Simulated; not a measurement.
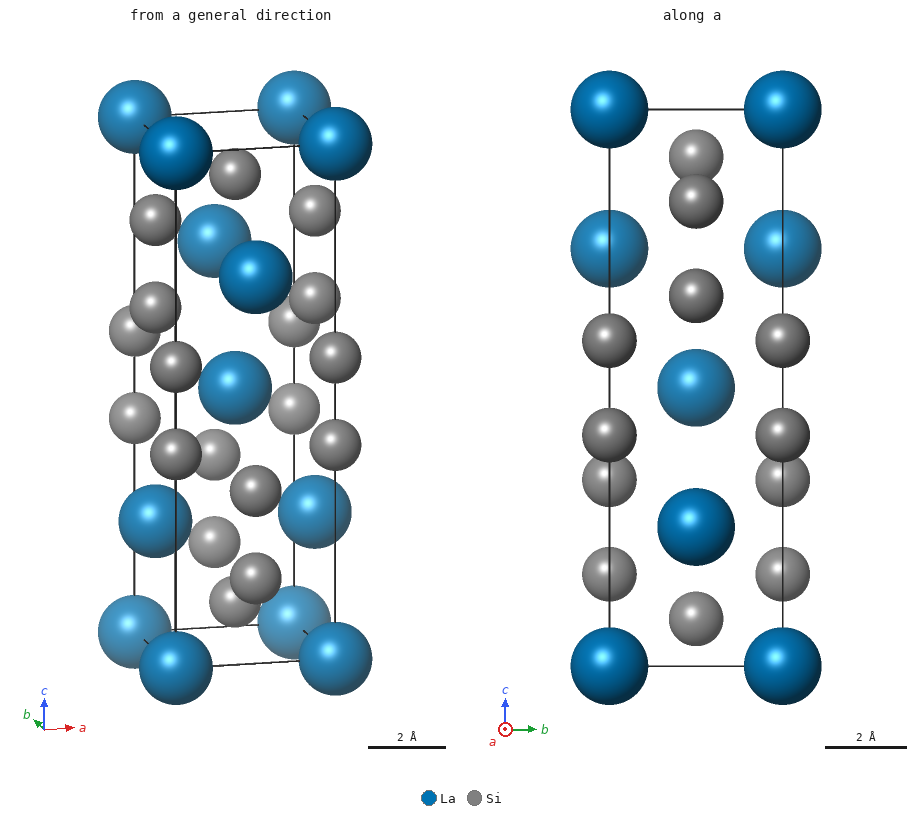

We look at a spheres-only model of the crystal from a general direction and along the a axis. The conventional unit cell is outlined; an atom on or near a face, edge or corner is repeated at each equivalent position.

**Read off the composition.**

LaSi$_{2}$. The cell holds 4 La, 8 Si, counting shared atoms by their share.

**What kind of lattice is this?**

Body-centred tetragonal.

**Which of the 230 space groups is it?**

I4_1/amd (No. 141), with La on 4a and Si on 8e.

The initial geometry was a structure type known for this compound. Earlier steps of the study may have refined or changed the cell and positions. The program was used for an electronic-structure calculation on it.

Cost: the PBE single point behind this (6 atoms in its input) took 42 s of wall time on 4 threads of Intel Xeon Platinum 8488C (Sapphire Rapids), with a peak memory of 1.2 GiB. The host was shared, so the time is rough. The program was a development build.
